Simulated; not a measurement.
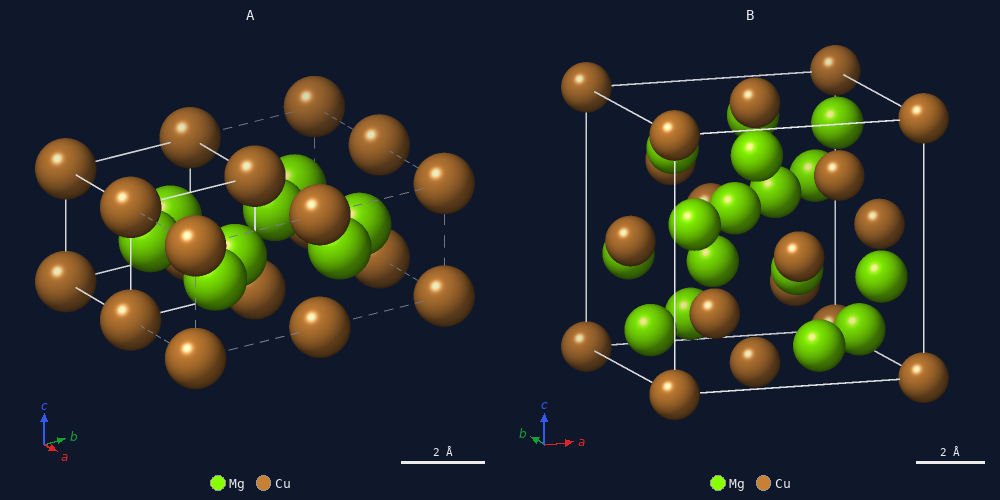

Two structures of Mg$_{2}$Cu, each relaxed to rest (conventional cells in solid outline, small ones repeated, not to one scale). Method: DFT PBE, scalar-relativistic, plane waves, PAW, without spin polarisation.

**Characterise the two forms.**

A: AlB₂ type, P6/mmm. B: cubic Laves phase (C15, MgCu₂ type), Fd-3m.

**Which has the lower energy, and by how much?**

A is lower, by 240 meV/atom at this level of theory (energies at zero smearing). Volumes: A 17.6, B 19.7 Å³/atom.

One or both may be structure types tried for this composition rather than known phases.

Time and hardware: of two timed runs behind this (PBE cell relaxation), the shorter needed 16 s of wall time and the longer 35 s, on one thread of Intel Xeon 6975P-C (Granite Rapids) or Intel Xeon Platinum 8375C (Ice Lake). Shared hosts; development build.
